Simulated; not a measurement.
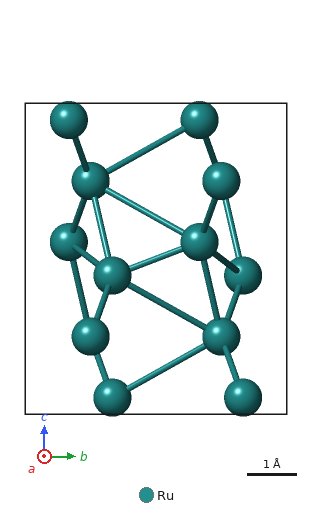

Starting structure of crystalline Ru (built on the random type) (coarse preliminary run). The picture is a ball-and-stick view of the conventional cell (2 times the calculation's cell), seen along the a axis. Lengths and directions refer to the drawn axes.

Case: random cell with space group C222_1 (No. 20).

The calculation used an electronic-structure code, DFT PBE, scalar-relativistic, plane waves, PAW.

Input
```yaml
crystal:
  lattice:
    - [2.4187968437, -2.7010167382, 0.0]
    - [2.4187968437, 2.7010167382, 0.0]
    - [0.0, 0.0, 6.4290407797]
  atoms:
    - { symbol: Ru, position: [0.0, 0.33334, 0.55383] }
    - { symbol: Ru, position: [0.66666, 0.0, 0.94617] }
    - { symbol: Ru, position: [0.0, 0.66666, 0.05383] }
    - { symbol: Ru, position: [0.33334, 0.0, 0.44617] }
    - { symbol: Ru, position: [0.75, 0.25, 0.25] }
    - { symbol: Ru, position: [0.25, 0.75, 0.75] }
basis:
  ecutwfc: 420
kpoints:
  mp_grid: { grid: [6, 6, 4] }
hamiltonian:
  xc: pbe
scf:
  occupations: { method: gaussian, width: 0.1 }
  lower_state_search: "off"
output:
  forces: true
  stress: true
  eigenvalues: true
relax:
  adjacent_minimum: "off"
  f_tol: 0.04
  max_steps: 70
  cell: { stress_tol: 0.4 }
```

### Predict the outcome.

The energy falls by 2734 meV per atom in 15 accepted moves (18 points after the start). The largest force component goes from 9.9 to 0.025 eV/Å. Pressure: 123.17 GPa at the start and −0.04 GPa at the end. The line search rejected the trial step at point 10 of the run, counted from 0. At 2 points the geometry stayed and the basis and grid were re-selected for the new cell (energy shift of 34.8 meV per atom at most each time). The largest moves relative to the cell, 0.80 Å, are those of Ru1, Ru2, Ru3 and Ru4. Ru1 goes roughly along [−3 1 1]. The volume changes by +7.4 %, with a 4.838 → 4.399 Å (−9.1 %), b 5.402 → 5.040 Å (−6.7 %), c 6.429 → 8.140 Å (+26.6 %). Near-neighbour distances that change, for instance: Ru1–Ru6 3.492 → 2.624 Å, Ru1–Ru5 2.161 → 2.713 Å, Ru1–Ru4 1.929 → 2.472 Å, Ru1–Ru6 (another image) 2.096 → 2.624 Å. New near contacts form: Ru1–Ru6 (3.49 → 2.62 Å), Ru2–Ru6 (3.49 → 2.62 Å), Ru3–Ru5 (3.49 → 2.62 Å), Ru4–Ru5 (3.49 → 2.62 Å). Among the angles between lasting bonds that change: Ru1–Ru4–Ru6 91.9° → 58.9°, Ru1–Ru4–Ru6 82.5° → 56.7°, Ru3–Ru6–Ru4 155.9° → 180.0°. The space group (tolerance 0.01 Å) goes from C222_1 (No. 20) to Cmcm (No. 63). The run took of the order of 5 core-minutes on a shared host.

Step by step:

```json
{"step": "0", "E − E(0), meV/atom": "0.00", "largest force component, eV/Å": "9.8509", "pressure, GPa": "123.17", "volume, Å³/atom": "14.001", "note": ""}
{"step": "1", "E − E(0), meV/atom": "-1414.67", "largest force component, eV/Å": "2.8807", "pressure, GPa": "45.62", "volume, Å³/atom": "15.653", "note": ""}
{"step": "2", "E − E(0), meV/atom": "-2049.32", "largest force component, eV/Å": "1.7048", "pressure, GPa": "15.93", "volume, Å³/atom": "16.104", "note": ""}
{"step": "3", "E − E(0), meV/atom": "-2272.42", "largest force component, eV/Å": "1.3049", "pressure, GPa": "7.70", "volume, Å³/atom": "16.073", "note": ""}
{"step": "4", "E − E(0), meV/atom": "-2371.99", "largest force component, eV/Å": "0.7618", "pressure, GPa": "5.57", "volume, Å³/atom": "15.496", "note": ""}
{"step": "5", "E − E(0), meV/atom": "-2444.45", "largest force component, eV/Å": "0.9986", "pressure, GPa": "5.84", "volume, Å³/atom": "14.877", "note": ""}
{"step": "6", "E − E(0), meV/atom": "-2508.76", "largest force component, eV/Å": "0.9053", "pressure, GPa": "12.86", "volume, Å³/atom": "13.886", "note": ""}
{"step": "7", "E − E(0), meV/atom": "-2629.52", "largest force component, eV/Å": "0.3834", "pressure, GPa": "-2.98", "volume, Å³/atom": "14.263", "note": ""}
{"step": "8", "E − E(0), meV/atom": "-2638.75", "largest force component, eV/Å": "0.2365", "pressure, GPa": "9.89", "volume, Å³/atom": "13.923", "note": ""}
{"step": "9", "E − E(0), meV/atom": "-2664.50", "largest force component, eV/Å": "1.2102", "pressure, GPa": "0.17", "volume, Å³/atom": "14.858", "note": ""}
{"step": "10", "E − E(0), meV/atom": "-2570.37", "largest force component, eV/Å": "0.5814", "pressure, GPa": "3.87", "volume, Å³/atom": "14.108", "note": "rejected"}
{"step": "11", "E − E(0), meV/atom": "-2681.51", "largest force component, eV/Å": "0.4164", "pressure, GPa": "-3.02", "volume, Å³/atom": "14.804", "note": ""}
{"step": "12", "E − E(0), meV/atom": "-2688.35", "largest force component, eV/Å": "0.0189", "pressure, GPa": "0.15", "volume, Å³/atom": "14.761", "note": ""}
{"step": "13", "E − E(0), meV/atom": "-2689.29", "largest force component, eV/Å": "0.0315", "pressure, GPa": "0.18", "volume, Å³/atom": "14.848", "note": ""}
{"step": "14", "E − E(0), meV/atom": "-2689.33", "largest force component, eV/Å": "0.0095", "pressure, GPa": "0.01", "volume, Å³/atom": "14.880", "note": ""}
{"step": "15", "E − E(0), meV/atom": "-2724.15", "largest force component, eV/Å": "0.0015", "pressure, GPa": "3.56", "volume, Å³/atom": "14.880", "note": "same geometry, new basis"}
{"step": "16", "E − E(0), meV/atom": "-2733.06", "largest force component, eV/Å": "0.0476", "pressure, GPa": "-1.05", "volume, Å³/atom": "15.146", "note": ""}
{"step": "17", "E − E(0), meV/atom": "-2733.48", "largest force component, eV/Å": "0.0252", "pressure, GPa": "-0.02", "volume, Å³/atom": "15.037", "note": ""}
{"step": "18", "E − E(0), meV/atom": "-2733.55", "largest force component, eV/Å": "0.0253", "pressure, GPa": "-0.04", "volume, Å³/atom": "15.037", "note": "same geometry, new basis"}
```

Final geometry:

```xyz
6
Lattice="2.1994 -2.5199 0.0000 2.1994 2.5199 0.0000 0.0000 0.0000 8.1396" Properties=species:S:1:pos:R:3 pbc="T T T"
Ru    2.1993   -1.4868    4.7480
Ru    2.1994   -1.4868    7.4615
Ru    2.1994    1.4868    0.6782
Ru    2.1993    1.4868    3.3917
Ru    2.1994   -1.4871    2.0349
Ru    2.1994    1.4871    6.1047
```

The end point in the same view:

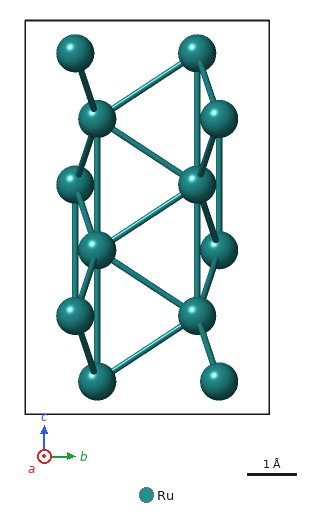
